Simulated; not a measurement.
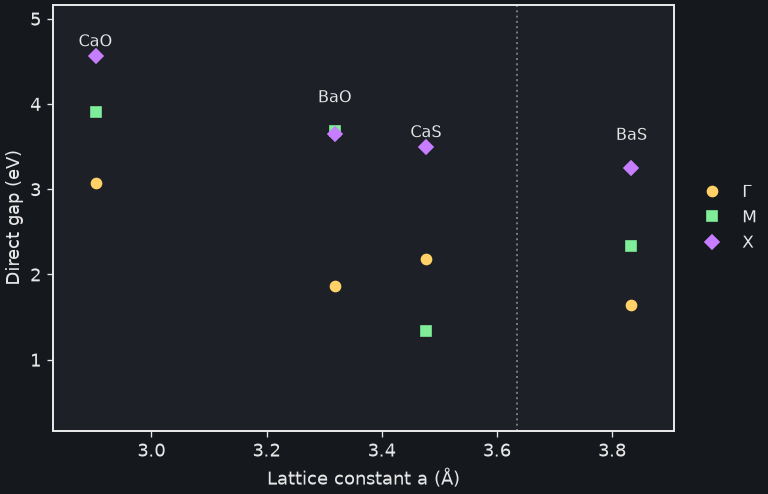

Direct gap at each named k point, for five CsCl-type crystals against the lattice constant, each in a cell relaxed with r2SCAN. All by the program with PBE, without spin-orbit coupling, no moments; potentials: built-in PAW set.

| compound | a (Å) | k mesh | Γ (eV) | M (eV) | X (eV) | smallest gap found (eV) |
| --- | --- | --- | --- | --- | --- | --- |
| CaO | 2.903 | 8×8×8 | 3.08 | 3.90 | 4.56 | 2.77 |
| BaO | 3.319 | 8×8×8 | 1.86 | 3.69 | 3.64 | 1.86 |
| CaS | 3.477 | 8×8×8 | 2.18 | 1.34 | 3.49 | 1.34 |
| BaS | 3.834 | 6×6×6 | 1.64 | 2.33 | 3.25 | 1.56 |

**CaSe (a = 3.635 Å, dotted line) is left out. Estimate its value at Γ.**

A straight line through the other values at Γ gives 1.82 eV. The run gives 1.96 eV at Γ, 0.77 eV at M and 3.06 eV at X, so the line is within 0.14 eV, though it misses the compounds that it was fitted to by up to 0.42 eV.

**Does the value at Γ follow the lattice constant?**

Loosely: it tends to fall by about 1.4 eV per Å (correlation −0.89). That rests on CaO alone: without it the correlation is −0.54. More than one element changes from compound to compound, so size isn't the only cause. The lowest value is 1.64 eV (BaS) and the highest 3.08 eV (CaO).

LDA, GGA and most meta-GGA functionals understate gaps. Spin-orbit coupling is left out, which matters for Ba and Se. The usual form of CaO is rocksalt. The usual form of BaO is rocksalt. The usual form of CaS is rocksalt. The usual form of CaSe is rocksalt. The usual form of BaS is rocksalt. In CaO and BaS the smallest gap is indirect or lies off these points.

Run times: 5 timed runs behind this (PBE band structure; inputs of 2 atoms) took 0.84 to 4.6 s of wall time each (median 1.5 s), on 2 threads of various AMD EPYC and Arm Neoverse processors (where recorded). Launch command: `dft run input.yaml --threads 2 --pin off --max-ram 2211MiB --backend cpu --events-out ev --progress --plain --runs-dir out`. Some hosts were shared with other jobs. The program was a development build.
